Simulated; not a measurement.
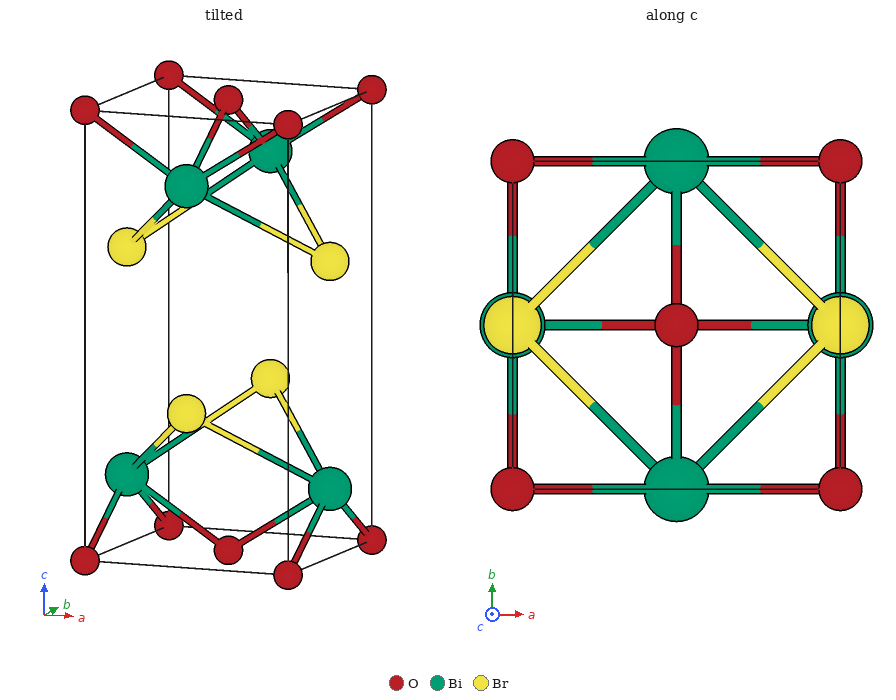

The image is a ball-and-stick drawing of a crystal, viewed slightly off an axis and along the c axis. The frame is the conventional unit cell; atoms at its boundary are shown with their periodic copies.

BiBrO, PbFCl type, space group P4/nmm (No. 129), a = 3.919 Å, b = 3.919 Å, c = 8.159 Å, α = 90.00°, β = 90.00°, γ = 90.00°. The cell started as a structure type filled with these elements by a generator (whether the compound takes this form wasn't checked). Earlier steps of the study may have refined or changed the cell and positions. A calculation with the program used it as input.

This one geometry was computed with an electronic-structure code (DFT, plane waves, PAW) at six levels of theory: HSE06, PBE, r2SCAN, r2SCANh, PBE with spin-orbit coupling and dielectric-dependent PBE0 (fraction 1/eps_inf of PBE).

Which level gives the highest pressure at this volume, and what does that say about its equilibrium volume?

Highest: PBE (3.7 GPa) and PBE with spin-orbit coupling (4.1 GPa), which points to the largest equilibrium volume. Lowest, with the smallest volume: HSE06 (0.3 GPa) and r2SCANh (0.3 GPa). Levels within 0.5 GPa of each other can't be told apart.

How does the band gap change with the level of theory?

PBE with spin-orbit coupling: a gap of 1.85 eV, indirect; PBE: a gap of 2.17 eV, indirect; r2SCAN: a gap of 2.55 eV, indirect; HSE06: a gap of 3.04 eV, indirect; dielectric-dependent PBE0 (fraction 1/eps_inf of PBE): a gap of 3.09 eV, indirect; r2SCANh: a gap of 3.12 eV, indirect.

Collect the results in a table.

| level | cutoff (eV) | k-mesh of the run's cell | gap (eV) | pressure (GPa) |
| --- | --- | --- | --- | --- |
| HSE06 | 420 | 4×4×2 | 3.04 | 0.3 |
| PBE | 420 | 6×6×4 | 2.17 | 3.7 |
| r2SCAN | 500 | 6×6×4 | 2.55 | 1.2 |
| r2SCANh | 500 | 4×4×2 | 3.12 | 0.3 |
| PBE with spin-orbit coupling | 420 | 6×6×4 | 1.85 | 4.1 |
| dielectric-dependent PBE0 (fraction 1/eps_inf of PBE) | 420 | 4×4×2 | 3.09 | 1.6 |

Gaps are taken on the k-mesh, the band path or extra points of each run.

Time and hardware: 6 timed runs behind this (inputs of 6 atoms) took 5 to 65 s of wall time each (median 34 s), on 4 threads of Arm Neoverse V2. Of these: PBE band structure, 5 s; r2SCAN single point, 5.7 s; HSE06 single point, 48 s; r2SCANh single point, 62 s. Launch command: `dft run input.yaml --threads 4 --pin off --max-ram 7372MiB --backend cpu --events-out ev --progress --plain --runs-dir out`. Each time covers all that its run computed. The hosts were shared, so the times are rough. The program was a development build.
